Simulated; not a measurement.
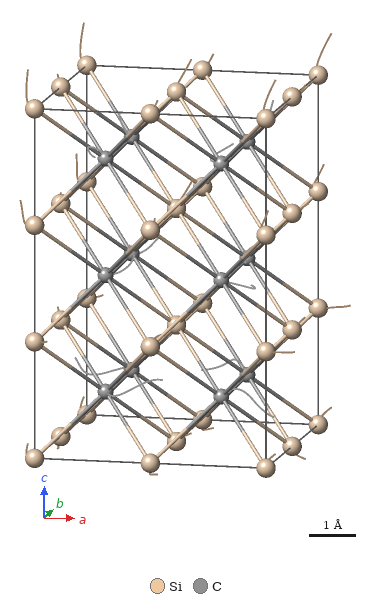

A Born-Oppenheimer molecular dynamics run of a 24-atom cell of SiC (built on the CsCl type), 60 fs long. Lines trace each atom's path, in the colour of its element; spheres stand at the starting positions. Seen slightly off an axis in the simulation cell.

Computed with an electronic-structure code, DFT, r2SCAN, plane waves, PAW. Run with plane-wave cutoff 500 eV; k-point mesh 4 × 4 × 2; Fermi-Dirac smearing 0.026 eV; Langevin thermostat and barostat (NPT); set temperature 300 K; time step 1.5 fs.

Describe the motion.

Answer. In the second half of the run the atoms are, in the root-mean-square, this far from where they began (common drift taken out): C 0.83 Å, Si 0.21 Å. The run lasts only 60 fs, too short to tell vibration from diffusion. The mean temperature in the second half is 3208 K (standard deviation 346 K). That is above the set 300 K, because the structure releases potential energy faster than the thermostat removes it. The potential energy still changes at the end, so equilibrium isn't shown. The potential energy in the second half lies on average 560 meV per atom below the first frame. The mean pressure there is 9.4 GPa. The volume ends +22.5 % from the start. The conserved quantity stays between −1 and 0.19 meV per atom of its start. A straight-line fit has a slope that amounts to −0.99 meV per atom over 60 fs (0.4 % of the mean kinetic energy), and the ripple about it is 0.1 % of the kinetic energy's fluctuation. With a drift under 2 % and a ripple under 7 %, the integration is accurate.

Limits of the set-up: the k-point mesh may be coarse for a cell with partly filled bands.

The run took 5.1 min on 4 threads of AMD EPYC 9R14 (Zen 4), on a shared host, peak memory 1.6 GiB.
